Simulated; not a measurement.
**CdTe: band-structure calculation**

CdTe (F-43m, 2 atoms in the cell), computed with DFT PBE, spin-orbit coupling, plane waves, PAW.

It belongs to a series of runs on one base structure; here: spin-orbit coupling: bands, spin texture, Fermi surface. Figures and captions count atoms from 1; the log counts them from 0 in places.

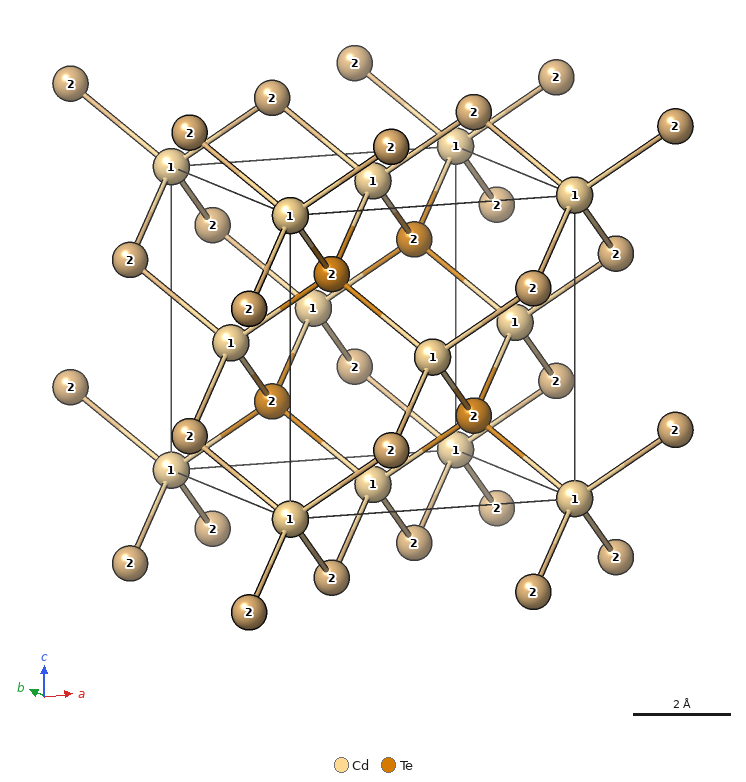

The input geometry (ball-and-stick view of the cell 4 times as large as that of the calculation, set on its symmetry axes, seen slightly off an axis; neighbours outside the cell are drawn fainter; atoms are numbered from 1 in the order of the input). Near neighbours in the crystal (not all of them lie inside the picture): Cd has 4 Te at 2.78 Å; Te has 4 Cd at 2.78 Å.

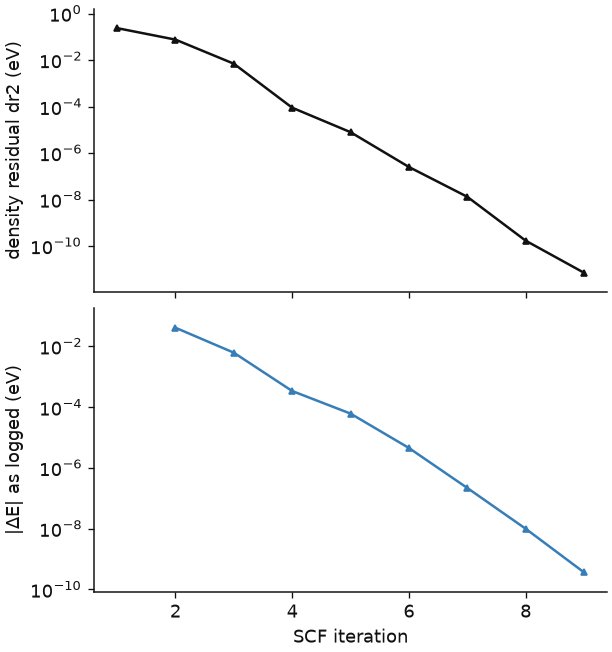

Convergence of the self-consistent field: density residual dr2 and size of the energy change against the SCF iteration. The residual falls at every step.

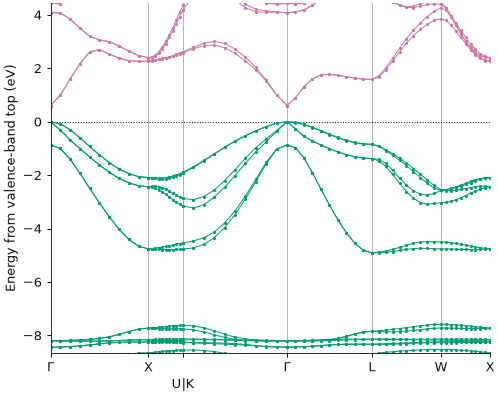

Band structure along Γ–X–U|K–Γ–L–W–X, with energies from the valence-band top. There is a gap of 0.60 eV on this path, direct, at Γ.

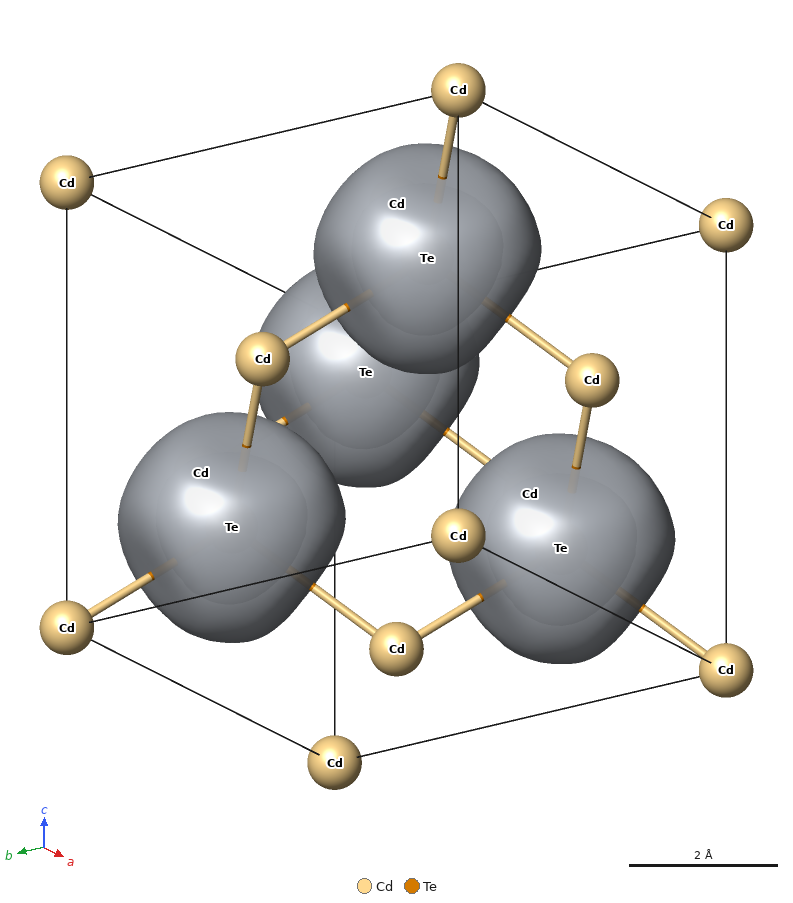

Isosurface of the ELF at 0.55 (grey), seen at an oblique angle. Core shells and regions of very low density are left out. Sticks mark near contacts. The outline is the cell set on symmetry axes. Profiles from the grid: Cd–Te (2.78 Å): the ELF peaks at about 0.65 in the valence shell of Te, 1.2 Å from its nucleus, and drops to about 0.15 between the two atoms. The fields are those of the smooth PAW valence density.

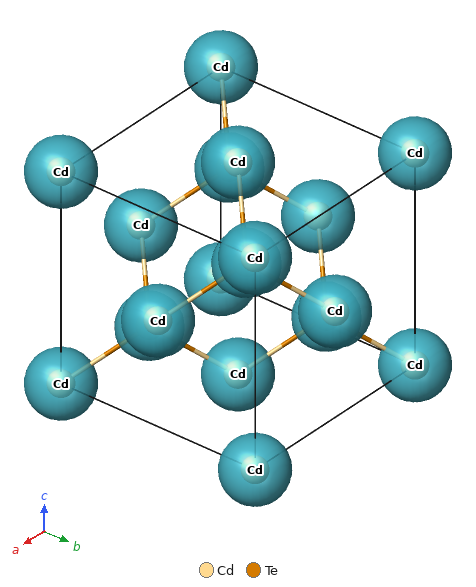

Isosurface of the valence pseudo-density at 0.8 e/Å³ (cyan), seen at an oblique angle. Sticks mark near contacts. The outline is the cell set on symmetry axes. At this value the density breaks into separate islands; it holds about 75 % of the electrons treated as valence (semicore included). It is pinched off along the Cd–Te (2.78 Å) contacts. On the grid the lowest density along these lines, outside the cores, is 0.35 e/Å³ (Cd–Te, 2.78 Å).

The input and output of the run follow.

Input file:
```yaml
crystal:
  lattice:
    - [0.0, 3.2049986979, 3.2049986979]
    - [3.2049986979, 0.0, 3.2049986979]
    - [3.2049986979, 3.2049986979, 0.0]
  atoms:
    - { symbol: Cd, position: [0.0, 0.0, 0.0] }
    - { symbol: Te, position: [0.25, 0.25, 0.25] }
basis:
  ecutwfc: 420
  ecutrho_ratio: 4
kpoints:
  mp_grid: { grid: [8, 8, 8] }
  band_path:
    path:
      - [[0.0, 0.0, 0.0], [-0.5, -0.5, 0.0], [-0.375, -0.375, 0.25]]
      - [[-0.375, 0.0, 0.375], [0.0, 0.0, 0.0], [0.0, 0.0, 0.5], [-0.5, -0.25, 0.25], [-0.5, -0.5, 0.0]]
    npoints: 10
hamiltonian:
  xc: pbe
scf:
  occupations: { method: gaussian, width: 0.05 }
output:
  forces: true
  stress: true
  eigenvalues: true
  populations: true
  eigenstates:
    nscf_kmesh: { grid: [14, 14, 14] }
    de_dk: true
    e_range: [-2.5, 3.373545306502]
  write_density: true
  write_potential: true
  elf: true
  volumetric_format: npy
magnetization:
  noncollinear: true
  spin_orbit: true
```

Launched with:
```bash
dft run input.yaml --threads 4 --pin off --max-ram 9216MiB --backend cpu --events-out ev --progress --plain --runs-dir out
```

Log:
```
Engine: dft, x86_64-unknown-linux-gnu
Pseudopotentials: kind: paw_fr
Pseudopotential: Cd, paw_fr, valence charge 20, recommended cutoff 420 eV (normal), Cd.paw#standard-fr
Pseudopotential: Te, paw_fr, valence charge 16, recommended cutoff 420 eV (normal), Te.paw#standard-fr
Functional definition: PBE
  parameter kappa = 0.804
  parameter beta = 0.06672455060314922
  exchange = pbe_x(kappa = kappa, mu = beta*pi^2/3)
  correlation = pbe_c(beta = beta)
non-collinear run that drives no moment, with spin-orbit: no starting moment large enough to seed its density (crystal.atoms[].spin), no starting occupations that ask for one, no magnetisation constraint and no magnetic field, so the semilocal B_xc is pinned to zero
Crystal: 2 atoms, lattice volume = 65.844 Å³
Basis set: ecut = 420 eV, 1243 PW (Γ), exchange–correlation on 64×64×64 points (8 copies of the dense FFT grid, shifted against one another)
Bands: 44, of which v1, the nominal top of the filled ones, is band 36 counted from 1 (35 counted from 0)
Symmetry: 24 space group operations + 24 with time reversal
Magnetic group: BNS 216.75 (UNI 1577), of the structure as read, at distance tolerance 4.0e-5 Å
k-points: 29 of 512 (time reversal used)
Projection manifold: j_resolved (fully-relativistic pseudo-atomic orbitals)
Non-local potential: Cd, projectors of the file, l = 0: 3, l = 1: 4, l = 2: 4, l = 3: 2
Non-local potential: Te, projectors of the file, l = 0: 2, l = 1: 4, l = 2: 4, l = 3: 4
PAW form: soft (Blöchl's): semilocal exchange-correlation on the pseudo side does not see the compensation charge
PAW one-centre angular grid: Cd, 590 points (default); XC on 64 Gauss nodes
PAW one-centre angular grid: Te, 590 points (default); XC on 64 Gauss nodes
Initial density: superposition of atomic densities (chi_scale 0.1, normalization cell, long waves kept (reshape's long-wave potential 0.00 eV rms))
Initial wavefunctions: pseudopotential atomic-orbital guess
Functional: x = pbe(κ = 0.804, μ = 0.2195149727645171), c = pbe(β = 0.06672455060314922)
SCF iter   1: F=—  HF=-15240.706523 eV  |F-HF|=—  |Δ(HF+E_count)|=         —  Δρ=2.29e-2  dr2=2.36e-1  dr2_m=0.00e0 (ungated)  ethr=3.10e-3  |M|=0.00e0 ∫|m|=0.00e0 μB  |m|>n=0.0e0 m-floor=0.0e0 τ_xc=0.0e0  β_m=0.30  ⟨swp⟩=10.2  Hψ=6989  notcnv=0  defer=3
preconditioner: auto → none  [insulator: Δε(μ)=0.557 eV  Ē_g=11.724 eV  σ=0.050 eV  W_gap=1.00  n_scr=14 (ndim 8)  ℏωp=19.4 eV  f_vac=0.142  D(μ)=0.00/eV (n_scr^D=0)  ε∞_Penn≈3.7]
SCF iter   2: F=—  HF=-15240.665518 eV  |F-HF|=—  |Δ(HF+E_count)|=   4.10e-2  Δρ=1.29e-2  dr2=7.55e-2  dr2_m=0.00e0 (ungated)  ethr=6.55e-4  |M|=0.00e0 ∫|m|=0.00e0 μB  |m|>n=0.0e0 m-floor=0.0e0 τ_xc=0.0e0  β_m=0.46  ⟨swp⟩=3.0  Hψ=2045  notcnv=0  defer=98
SCF iter   3: F=—  HF=-15240.659329 eV  |F-HF|=—  |Δ(HF+E_count)|=   6.19e-3  Δρ=4.09e-3  dr2=6.95e-3  dr2_m=0.00e0 (ungated)  ethr=2.10e-4  |M|=0.00e0 ∫|m|=0.00e0 μB  |m|>n=0.0e0 m-floor=0.0e0 τ_xc=0.0e0  β_m=0.51  ⟨swp⟩=3.0  Hψ=1877  notcnv=0  defer=98
SCF iter   4: F=—  HF=-15240.659668 eV  |F-HF|=—  |Δ(HF+E_count)|=   3.39e-4  Δρ=6.14e-4  dr2=8.89e-5  dr2_m=0.00e0 (ungated)  ethr=1.93e-5  |M|=0.00e0 ∫|m|=0.00e0 μB  |m|>n=0.0e0 m-floor=0.0e0 τ_xc=0.0e0  β_m=0.56  ⟨swp⟩=2.6  Hψ=2015  notcnv=0  defer=98
SCF iter   5: F=—  HF=-15240.659729 eV  |F-HF|=—  |Δ(HF+E_count)|=   6.12e-5  Δρ=1.83e-4  dr2=7.88e-6  dr2_m=0.00e0 (ungated)  ethr=2.47e-7  |M|=0.00e0 ∫|m|=0.00e0 μB  |m|>n=0.0e0 m-floor=0.0e0 τ_xc=0.0e0  β_m=0.65  ⟨swp⟩=2.2  Hψ=1798  notcnv=0  defer=98
SCF iter   6: F=—  HF=-15240.659734 eV  |F-HF|=—  |Δ(HF+E_count)|=   4.53e-6  Δρ=2.30e-5  dr2=2.51e-7  dr2_m=0.00e0 (ungated)  ethr=2.19e-8  |M|=0.00e0 ∫|m|=0.00e0 μB  |m|>n=0.0e0 m-floor=0.0e0 τ_xc=0.0e0  β_m=0.72  ⟨swp⟩=2.0  Hψ=1986  notcnv=0  defer=98
SCF iter   7: F=—  HF=-15240.659733 eV  |F-HF|=—  |Δ(HF+E_count)|=   2.19e-7  Δρ=3.67e-6  dr2=1.31e-8  dr2_m=0.00e0 (ungated)  ethr=6.97e-10  |M|=0.00e0 ∫|m|=0.00e0 μB  |m|>n=0.0e0 m-floor=0.0e0 τ_xc=0.0e0  β_m=0.76  ⟨swp⟩=2.0  Hψ=1998  notcnv=0  defer=98
SCF iter   8: F=—  HF=-15240.659733 eV  |F-HF|=—  |Δ(HF+E_count)|=   9.98e-9  Δρ=6.52e-7  dr2=1.70e-10  dr2_m=0.00e0 (ungated)  ethr=3.64e-11  |M|=0.00e0 ∫|m|=0.00e0 μB  |m|>n=0.0e0 m-floor=0.0e0 τ_xc=0.0e0  β_m=0.87  ⟨swp⟩=2.0  Hψ=1700  notcnv=0  defer=98
SCF iter   9: F=-15240.659733 eV  HF=-15240.659733 eV  |F-HF|=7.28e-12  |Δ(HF+E_count)|=  3.66e-10  Δρ=1.27e-7  dr2=7.08e-12  dr2_m=0.00e0 (ungated)  ethr=1.00e-12  |M|=0.00e0 ∫|m|=0.00e0 μB  |m|>n=0.0e0 m-floor=0.0e0 τ_xc=0.0e0  ⟨swp⟩=12.8  Hψ=7044  notcnv=0
SCF 1 converged in 9 iterations: F = -15240.659733 eV  dr2 = 7.08e-12
  greatest PAW one-centre occupation: 1.000 electrons in one spin orbital (limit 2), on the Cd atom at site 0 (counted from 0), in its partial waves of l = 0
NSCF: frozen V_eff on 62 k-points
NSCF: frozen V_eff on 104 k-points
SCF converged after 9 iterations
Magnetization: |M| = 0.0000 μB,  M = (+0.0000, +0.0000, +0.0000) μB
Absolute magnetization: 0.0000 μB (∫|m|)
  site 0: m = (+0.0000, +0.0000, +0.0000) μB, |m| = 0.0000 μB  (R = 1.14 Å)
  site 1: m = (+0.0000, +0.0000, +0.0000) μB, |m| = 0.0000 μB  (R = 1.14 Å)
Free energy (F): -15240.659733 eV
Harris-Foulkes:  -15240.659733 eV  (|F-HF|=7.28e-12)
Internal energy: -15240.659733 eV  (E = F + TS)
E sigma→0 (E₀):  -15240.659733 eV
Fermi energy:    8.518465 eV
--- Per-component energies (eV) ---
  E_band       = -776.395801
  E_kinetic    = 686.865519
  E_local      = -5346.195810  (includes V_loc(G=0)·N_el)
  E_nonlocal   = -278.188756
  E_hartree    = 2703.716990
  E_xc         = -301.818032
  E_vxc        = -326.777853  (∫ρ·V_xc dr)
  E_paw        = -8750.292532  (= ΣΔE_a)
  E_vpaw       = -919.532838  (= ΣTr[D̂ρ^β])
  E_aug_tail   = -0.000205  (compensation charges beyond the density's cutoff)
  E_ewald      = -3954.746908
  E_smearing   = -0.000000  (= −TS)
  E_closure    = -0.000000  (closes the sum)
  Σ components = -15240.659733   (vs F -15240.659733, Δ=0.00e0)
--- Forces (eV/Å), atoms counted from 1 ---
  atom   1  Cd     0.00000000    -0.00000000    -0.00000000
  atom   2  Te    -0.00000000     0.00000000     0.00000000
  max |Σ_I F_I| component: 1.47e-16 eV/Å
--- Stress (GPa, compression-positive) ---
        4.241038       0.000000       0.000000
       -0.000000       4.241038       0.000000
       -0.000000       0.000000       4.241038
  P = ⅓ Tr σ = 4.2410 GPa (42.410 kbar)
--- Band table (eV; the first three rows and the last of 29) ---
  k-point 0: bands = ["-94.2334", "-94.2334", "-59.3455", "-59.3455", "-53.5252", "-53.5252", "-53.5252", "-53.5252", "-28.9856", "-28.9856", "-28.9856", "-28.9856", "-27.5260", "-27.5260", "-27.5200", "-27.5200", "-27.5200", "-27.5200", "-3.4149", "-3.4149", "-0.7572", "-0.7572", "-0.7572", "-0.7572", "-0.2246", "-0.2246", "0.0128", "0.0128", "0.0128", "0.0128", "7.3507", "7.3507", "8.2158", "8.2158", "8.2158", "8.2158", "8.8183", "8.8183", "12.2916", "12.2916", "12.6455", "12.6455", "12.6455", "12.6455"]
  k-point 1: bands = ["-94.2334", "-94.2334", "-59.3456", "-59.3456", "-53.5253", "-53.5253", "-53.5253", "-53.5253", "-28.9856", "-28.9855", "-28.9855", "-28.9855", "-27.5260", "-27.5260", "-27.5200", "-27.5200", "-27.5200", "-27.5199", "-3.3522", "-3.3522", "-0.7635", "-0.7429", "-0.7255", "-0.7255", "-0.2003", "-0.2003", "0.0073", "0.0151", "0.0151", "0.0332", "6.5912", "6.5912", "7.5714", "7.5714", "8.0546", "8.0703", "9.6941", "9.6941", "12.4722", "12.4722", "12.6902", "12.6902", "12.8674", "12.8747"]
  k-point 2: bands = ["-94.2334", "-94.2334", "-59.3456", "-59.3456", "-53.5253", "-53.5253", "-53.5253", "-53.5253", "-28.9856", "-28.9855", "-28.9855", "-28.9855", "-27.5259", "-27.5259", "-27.5201", "-27.5201", "-27.5199", "-27.5198", "-3.2004", "-3.2004", "-0.7593", "-0.7302", "-0.6323", "-0.6323", "-0.1425", "-0.1425", "0.0219", "0.0544", "0.0544", "0.0586", "5.0977", "5.0977", "7.2070", "7.2070", "7.7323", "7.7526", "9.9896", "9.9896", "12.9850", "12.9850", "13.2065", "13.2148", "13.3760", "13.3760"]
  k-point 28: bands = ["-94.2334", "-94.2334", "-59.3456", "-59.3456", "-53.5253", "-53.5253", "-53.5253", "-53.5253", "-28.9855", "-28.9855", "-28.9854", "-28.9852", "-27.5257", "-27.5256", "-27.5200", "-27.5198", "-27.5198", "-27.5197", "-2.8768", "-2.8505", "-0.6707", "-0.6410", "-0.6246", "-0.3152", "-0.0596", "-0.0223", "0.0458", "0.0724", "0.4890", "0.6314", "3.4531", "3.7126", "5.1839", "5.6429", "5.6429", "5.6669", "12.0720", "12.4792", "12.6057", "12.6692", "13.4460", "13.6336", "14.2228", "14.2589"]
--- Löwdin populations: 2 sites ---
  site symbol       q [e]
     0     Cd     18.8477
     1     Te     16.9289
  spilling = 0.006208 (of n_electrons = 36.000000)
--- Fermi surface from the table of eigenstates not read: on its mesh, or on one of the eight of every second point, the electrons fill whole bands (an insulator's do; a metal wants a denser output.eigenstates.nscf_kmesh) ---
```

File populations.tsv:
```
# site	symbol	l	j	q
# orbitals = lowdin
# n_electrons = 36.000000
# spilling = 0.006208
0	Cd	0_4S	0.5	1.995694
0	Cd	0_5S	0.5	0.871889
0	Cd	1_4P	0.5	1.999728
0	Cd	1_4P	1.5	3.999440
0	Cd	2_4D	1.5	3.992921
0	Cd	2_4D	2.5	5.987979
1	Te	0_5S	0.5	1.891929
1	Te	1_5P	0.5	1.725843
1	Te	1_5P	1.5	3.311892
1	Te	2_4D	1.5	3.999712
1	Te	2_4D	2.5	5.999498
```

Key numbers:

```json
{"quantity": "outcome", "value": "converged"}
{"quantity": "space group (tolerance 0.01 Å)", "value": "F-43m (216)"}
{"quantity": "electrons treated", "value": "36"}
{"quantity": "free energy", "value": "−15240.6597 eV"}
{"quantity": "Fermi energy", "value": "8.518 eV"}
{"quantity": "gap on the k-point mesh", "value": "0.60 eV"}
{"quantity": "gap on the band path", "value": "0.60 eV"}
{"quantity": "net moment of the cell", "value": "0.00 μB"}
{"quantity": "integrated absolute moment", "value": "0.00 μB"}
{"quantity": "pressure", "value": "4.24 GPa"}
{"quantity": "largest force (length of the vector)", "value": "under 0.001 eV/Å"}
{"quantity": "hardware", "value": "4 threads of Intel Xeon (Sapphire Rapids), 32 GiB of memory available, shared host"}
{"quantity": "wall time", "value": "19 s (CPU time 72 s)"}
{"quantity": "peak memory", "value": "0.78 GiB"}
```
